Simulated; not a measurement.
**Run report: Ge2Se, geometry relaxation (part 3 of 3)**

The same run, continued: Ge2Se (R3m, 3 atoms in the cell); DFT PBE, scalar-relativistic, plane waves, PAW, no spin polarisation; cutoff 420 eV, 6×6×6 k-mesh, Gaussian smearing of 0.1 eV. The structure was made by swapping elements on the sites of another compound; it need not be a known phase. It belongs to a series of runs on one base structure; here: 3R molybdenite type (R3m, No. 160).

Geometry of the input (Å; fractional positions):
```
1.6248  0.9381  6.2909
-1.6248  0.9381  6.2909
0.0000  -1.8761  6.2909
Ge 0.7484  0.7484  0.7484
Ge 0.5849  0.5849  0.5849
Se 0.0000  0.0000  0.0000
```

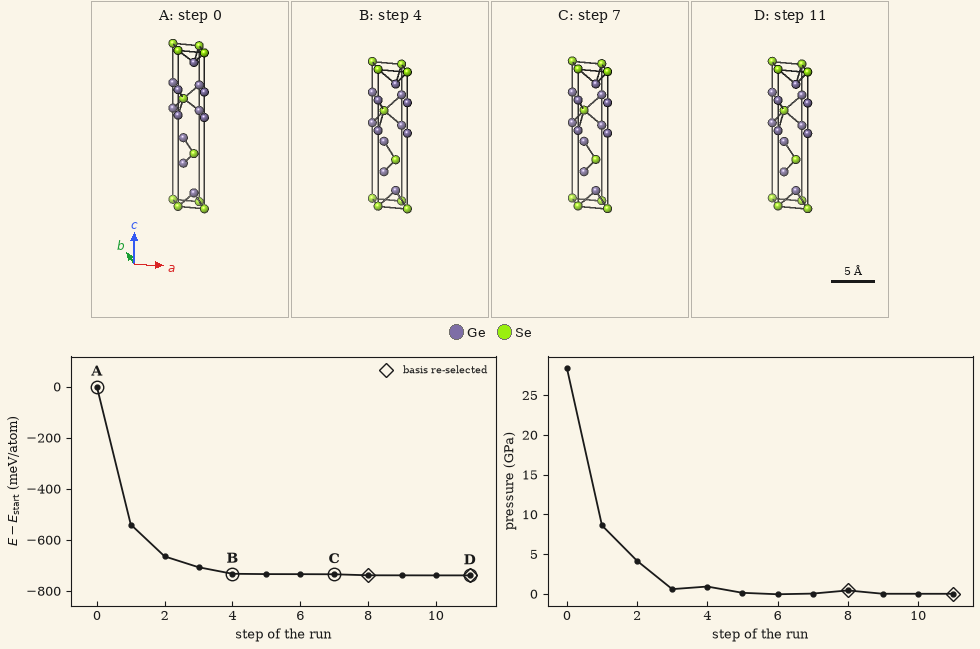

*Frames of the relaxation (ball-and-stick view of the cell 3 times as large as that of the calculation, set on its symmetry axes, seen slightly off an axis) above the curves, on which the letters mark them (the first geometry is step 0 here and step 1 in the log).*

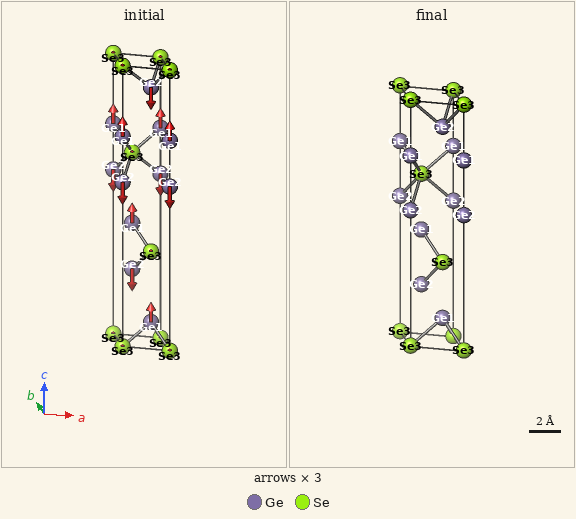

*Before (left) and after (right) the relaxation, at one scale (ball-and-stick view of the cell 3 times as large as that of the calculation, set on its symmetry axes, seen slightly off an axis). The red arrows give the displacements (without the part carried along by the change of the cell), magnified 3 times.*

The atom that moves furthest relative to the cell is Ge2 (0.52 Å). Largest moves by element: Ge 0.52 Å, Se 0.05 Å. The volume changes by +11.5 %, with a = b 3.250 → 3.665 Å (+12.8 %), c 18.873 → 16.533 Å (−12.4 %). Among the contacts that change: Ge2–Se3 2.429 → 2.858 Å, Ge1–Se3 2.429 → 2.752 Å. Among the angles that change: Ge2–Se3–Ge2 84.0° → 79.8°, Se3–Ge2–Se3 84.0° → 79.8°, Ge1–Se3–Ge2 78.9° → 82.0°. The space group stays R3m (No. 160). After 9 geometry steps the energy has fallen by 739 meV per atom. Largest force component: 4.7 eV/Å at the start, 0.0047 eV/Å at the end. Pressure: 28.44 GPa at the start and 0.01 GPa at the end. The energy change given includes the shifts at the re-selections in mid-walk, which come without any move. A last SCF at the same geometry on a re-selected plane-wave basis shifts the energy by next to nothing (0.0 meV per atom). (Atoms are counted from 1 in the order of the input.)

```
basis re-selected at this cell: Δ(F+E_penalty+E_count) = -7.950e-5 eV, ΔP = -0.003 GPa vs the last step (what re-selecting the basis moved, of the pressure what is left beyond the Pulay correction that the steps carried, after the strain that the cell walked since its last selection, with what the two solves' SCF thresholds leave and, on support functions, any second-order correction that the steps lacked; it is no measure of the basis error at this ecutwfc). This SCF's stress stands 3.75e-2 GPa from its target on what of the cell is left free (relax.cell.stress_tol is 4.00e-1 GPa) and its largest allowed force component is 4.70e-3 eV/Å (relax.f_tol is 4.00e-2 eV/Å): within both
SCF converged after 6 iterations
Free energy (F): -14058.564914 eV
Harris-Foulkes:  -14058.564914 eV  (|F-HF|=3.64e-12)
Internal energy: -14058.558286 eV  (E = F + TS)
E sigma→0 (E₀):  -14058.561600 eV
Entropy (-TS):   -0.006628 eV (-2.209 meV/atom)
Fermi energy:    9.816525 eV
--- Per-component energies (eV) ---
  E_band       = -630.935155
  E_kinetic    = 336.848691
  E_local      = -6755.860398  (includes V_loc(G=0)·N_el)
  E_nonlocal   = 235.006307
  E_hartree    = 3086.422342
  E_xc         = -254.418915
  E_vxc        = -225.897421  (∫ρ·V_xc dr)
  E_paw        = -5943.910015  (= ΣΔE_a)
  E_vpaw       = -393.877073  (= ΣTr[D̂ρ^β])
  E_aug_tail   = 0.000003  (compensation charges beyond the density's cutoff)
  E_ewald      = -4762.646300
  E_smearing   = -0.006628  (= −TS)
  E_closure    = -0.000000  (closes the sum)
  Σ components = -14058.564914   (vs F -14058.564914, Δ=0.00e0)
--- Forces (eV/Å), atoms counted from 1 ---
  atom   1  Ge     0.00000000     0.00000000    -0.00288433
  atom   2  Ge    -0.00000000    -0.00000000     0.00470110
  atom   3  Se    -0.00000000     0.00000000    -0.00181676
  max |Σ_I F_I| component: 2.98e-9 eV/Å
--- Stress (GPa, compression-positive) ---
        0.002775       0.000000       0.000000
        0.000000       0.002775      -0.000000
        0.000000      -0.000000       0.037507
  P = ⅓ Tr σ = 0.0144 GPa (0.144 kbar)
--- Band table (eV; the first three rows and the last of 32) ---
  k-point 0: bands = ["-38.5152", "-38.5009", "-38.5009", "-38.4599", "-38.4599", "-15.0862", "-15.0862", "-15.0484", "-15.0481", "-15.0481", "-14.9999", "-14.9999", "-14.9973", "-14.9679", "-14.9679", "-4.9903", "0.0444", "1.6533", "8.5224", "8.5224", "10.1878", "10.5324", "11.6497", "11.6497", "13.7160", "13.7160", "15.5724"]
  k-point 1: bands = ["-38.5151", "-38.5010", "-38.5009", "-38.4599", "-38.4597", "-15.0849", "-15.0826", "-15.0502", "-15.0427", "-15.0419", "-15.0021", "-15.0012", "-14.9983", "-14.9747", "-14.9678", "-4.7064", "0.1805", "2.0830", "6.5341", "8.1215", "8.3814", "10.9223", "11.0307", "12.0629", "13.7591", "14.5206", "15.2173"]
  k-point 2: bands = ["-38.5148", "-38.5012", "-38.5010", "-38.4599", "-38.4592", "-15.0825", "-15.0722", "-15.0539", "-15.0299", "-15.0292", "-15.0112", "-15.0049", "-14.9993", "-14.9878", "-14.9679", "-3.9952", "0.5242", "2.6691", "5.0080", "6.1341", "7.5144", "9.3545", "9.9447", "11.5373", "12.8957", "15.6382", "15.7337"]
  k-point 31: bands = ["-38.5152", "-38.5009", "-38.5009", "-38.4599", "-38.4599", "-15.0875", "-15.0875", "-15.0545", "-15.0480", "-15.0480", "-15.0004", "-15.0004", "-14.9907", "-14.9663", "-14.9663", "-4.7356", "-1.5952", "5.1086", "6.5943", "8.4079", "8.4079", "11.9315", "11.9315", "13.4262", "13.7804", "13.7804", "14.1663"]
--- Relaxed structure (10 steps of the walk, 10 accepted, 2 SCFs on fresh bases) ---
  F+E_penalty+E_count = -14058.56491369 eV   max|allowed force component| = 4.701e-3 eV/Å   (the final SCF, on the basis selected at the relaxed cell)
  cell:  # Å, volume = 64.1186 Å³
    - [1.8326635394740998, 1.0580887878347822, 5.510967255564011]
    - [-1.8326635394740998, 1.0580887878347822, 5.510967255564011]
    - [-1.758388936724378e-33, -2.116177575713367, 5.5109672555556015]
  atoms:
    - { symbol: Ge, position: [0.7763134382212246, 0.7763134382212246, 0.7763134382212242] }
    - { symbol: Ge, position: [0.5537386122301908, 0.5537386122301908, 0.5537386122301908] }
    - { symbol: Se, position: [0.0032479495485845744, 0.0032479495485845744, 0.0032479495485845705] }
```

### Trajectory as extended XYZ (Å, eV, eV/Å), 12 frames, from step=1 to step=12
```
3
Lattice="1.6248 0.9381 6.2909 -1.6248 0.9381 6.2909 0.0000 -1.8761 6.2909" Properties=species:S:1:pos:R:3:forces:R:3 step=1 energy=-14056.34842 pressure_GPa=28.44
Ge    0.0000    0.0000   14.1243    0.0000   0.0000   4.5567
Ge    0.0000    0.0000   11.0386    0.0000   0.0000  -4.6509
Se    0.0000    0.0000    0.0000    0.0000   0.0000   0.0943
3
Lattice="1.6659 0.9618 6.4153 -1.6659 0.9618 6.4153 0.0000 -1.9236 6.4153" Properties=species:S:1:pos:R:3:forces:R:3 step=2 energy=-14057.96738 pressure_GPa=8.62
Ge    0.0000    0.0000   14.5970    0.0000   0.0000   1.4894
Ge    0.0000    0.0000   11.0611    0.0000   0.0000  -1.6102
Se    0.0000    0.0000    0.0024    0.0000   0.0000   0.1207
3
Lattice="1.7067 0.9853 6.1079 -1.7067 0.9853 6.1079 0.0000 -1.9707 6.1079" Properties=species:S:1:pos:R:3:forces:R:3 step=3 energy=-14058.34183 pressure_GPa=4.16
Ge    0.0000    0.0000   14.0461    0.0000   0.0000   0.5331
Ge    0.0000    0.0000   10.3778    0.0000   0.0000  -0.6595
Se    0.0000    0.0000    0.0072    0.0000   0.0000   0.1264
3
Lattice="1.7858 1.0310 5.8263 -1.7858 1.0310 5.8263 0.0000 -2.0620 5.8263" Properties=species:S:1:pos:R:3:forces:R:3 step=4 energy=-14058.46906 pressure_GPa=0.60
Ge    0.0000    0.0000   13.4557    0.0000   0.0000   0.4444
Ge    0.0000    0.0000    9.8345    0.0000   0.0000  -0.5809
Se    0.0000    0.0000    0.0147    0.0000   0.0000   0.1366
3
Lattice="1.8102 1.0451 5.5185 -1.8102 1.0451 5.5185 0.0000 -2.0902 5.5185" Properties=species:S:1:pos:R:3:forces:R:3 step=5 energy=-14058.54606 pressure_GPa=0.93
Ge    0.0000    0.0000   12.8688    0.0000   0.0000  -0.1052
Ge    0.0000    0.0000    9.1798    0.0000   0.0000  -0.0041
Se    0.0000    0.0000    0.0248    0.0000   0.0000   0.1093
3
Lattice="1.8229 1.0525 5.5160 -1.8229 1.0525 5.5160 0.0000 -2.1049 5.5160" Properties=species:S:1:pos:R:3:forces:R:3 step=6 energy=-14058.54981 pressure_GPa=0.14
Ge    0.0000    0.0000   12.8528    0.0000   0.0000  -0.0126
Ge    0.0000    0.0000    9.1814    0.0000   0.0000  -0.0780
Se    0.0000    0.0000    0.0293    0.0000   0.0000   0.0907
3
Lattice="1.8235 1.0528 5.5252 -1.8235 1.0528 5.5252 0.0000 -2.1056 5.5252" Properties=species:S:1:pos:R:3:forces:R:3 step=7 energy=-14058.55050 pressure_GPa=-0.04
Ge    0.0000    0.0000   12.8737    0.0000   0.0000  -0.0314
Ge    0.0000    0.0000    9.1930    0.0000   0.0000  -0.0460
Se    0.0000    0.0000    0.0336    0.0000   0.0000   0.0774
3
Lattice="1.8224 1.0521 5.5278 -1.8224 1.0521 5.5278 0.0000 -2.1043 5.5278" Properties=species:S:1:pos:R:3:forces:R:3 step=8 energy=-14058.55178 pressure_GPa=0.04
Ge    0.0000    0.0000   12.8707    0.0000   0.0000  -0.0008
Ge    0.0000    0.0000    9.1877    0.0000   0.0000  -0.0101
Se    0.0000    0.0000    0.0522    0.0000   0.0000   0.0108
3
Lattice="1.8224 1.0521 5.5278 -1.8224 1.0521 5.5278 0.0000 -2.1043 5.5278" Properties=species:S:1:pos:R:3:forces:R:3 step=9 energy=-14058.56374 pressure_GPa=0.44
Ge    0.0000    0.0000   12.8707    0.0000   0.0000  -0.0011
Ge    0.0000    0.0000    9.1877    0.0000   0.0000  -0.0101
Se    0.0000    0.0000    0.0522    0.0000   0.0000   0.0112
3
Lattice="1.8375 1.0609 5.4901 -1.8375 1.0609 5.4901 0.0000 -2.1218 5.4901" Properties=species:S:1:pos:R:3:forces:R:3 step=10 energy=-14058.56427 pressure_GPa=0.02
Ge    0.0000    0.0000   12.7844    0.0000   0.0000   0.0433
Ge    0.0000    0.0000    9.1181    0.0000   0.0000  -0.0141
Se    0.0000    0.0000    0.0575    0.0000   0.0000  -0.0292
3
Lattice="1.8327 1.0581 5.5110 -1.8327 1.0581 5.5110 0.0000 -2.1162 5.5110" Properties=species:S:1:pos:R:3:forces:R:3 step=11 energy=-14058.56483 pressure_GPa=0.02
Ge    0.0000    0.0000   12.8347    0.0000   0.0000  -0.0029
Ge    0.0000    0.0000    9.1549    0.0000   0.0000   0.0047
Se    0.0000    0.0000    0.0537    0.0000   0.0000  -0.0018
3
Lattice="1.8327 1.0581 5.5110 -1.8327 1.0581 5.5110 0.0000 -2.1162 5.5110" Properties=species:S:1:pos:R:3:forces:R:3 step=12 energy=-14058.56491 pressure_GPa=0.01
Ge    0.0000    0.0000   12.8347    0.0000   0.0000  -0.0029
Ge    0.0000    0.0000    9.1549    0.0000   0.0000   0.0047
Se    0.0000    0.0000    0.0537    0.0000   0.0000  -0.0018
```

Cost: the PBE cell relaxation behind this (3 atoms in its input) took 30 s of wall time on one thread of Intel Xeon 6975P-C (Granite Rapids), with a peak memory of 0.38 GiB. Command: `dft run input.yaml --threads 1 --pin off --max-ram 2560MiB --backend cpu --events-out ev --progress --plain --runs-dir out`. The host was shared with other jobs. The program was a development build.
